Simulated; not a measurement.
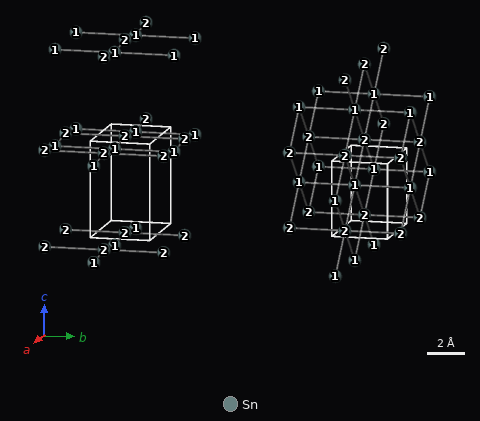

Two geometries of crystalline Sn (built on the random type) (coarse preliminary run), drawn at one scale. One is the start of a relaxation, the other its converged end. Style: ball-and-stick. Shown: the cell of the calculation, repeated 2 × 1 × 2 with one cell outlined, slightly off an axis.

Theory: DFT PBE, scalar-relativistic, plane waves, PAW. Settings: plane-wave cutoff 420 eV; k-point mesh 4 × 6 × 4; occupations gaussian; smearing width 0.1 eV; no spin polarisation; cell and atoms relaxed; force threshold 0.04 eV/Å; at most 70 steps.

Q: Which one is relaxed?

A: The right one is the relaxed one. Case: random cell with space group Pmma (No. 51). The largest moves relative to the cell, 0.96 Å, are those of Sn1 and Sn2. Sn1 goes along −c. Cell: a 4.843 → 4.472 Å (−7.7 %), b 3.375 → 3.155 Å (−6.5 %), c 5.425 → 4.232 Å (−22.0 %). Volume −32.7 %. Among the contacts that change: Sn1–Sn2 5.723 → 3.079 Å, Sn1–Sn2 (another image) 2.433 → 3.078 Å, Sn1–Sn1 3.375 → 3.155 Å. Bond angles that change, for instance: Sn2–Sn1–Sn2 168.7° → 93.2°. The space group (tolerance 0.01 Å) goes from Pmma (No. 51) to Cmmm (No. 65). The energy falls by 2.568 eV per cell of the calculation in 11 accepted moves (14 points after the start). Largest force component: 1.1 eV/Å at the start, 0.00086 eV/Å at the end. Pressure: 9.89 GPa at the start and −0.02 GPa at the end. The line search rejected the trial steps at points 10, 11 of the run, counted from 0. The SCF was repeated once at an unchanged geometry on a basis and grid sized afresh for the cell, which shifted the energy by 1.6 meV per cell of the calculation at most. The run took about 22 core-seconds on a shared host.
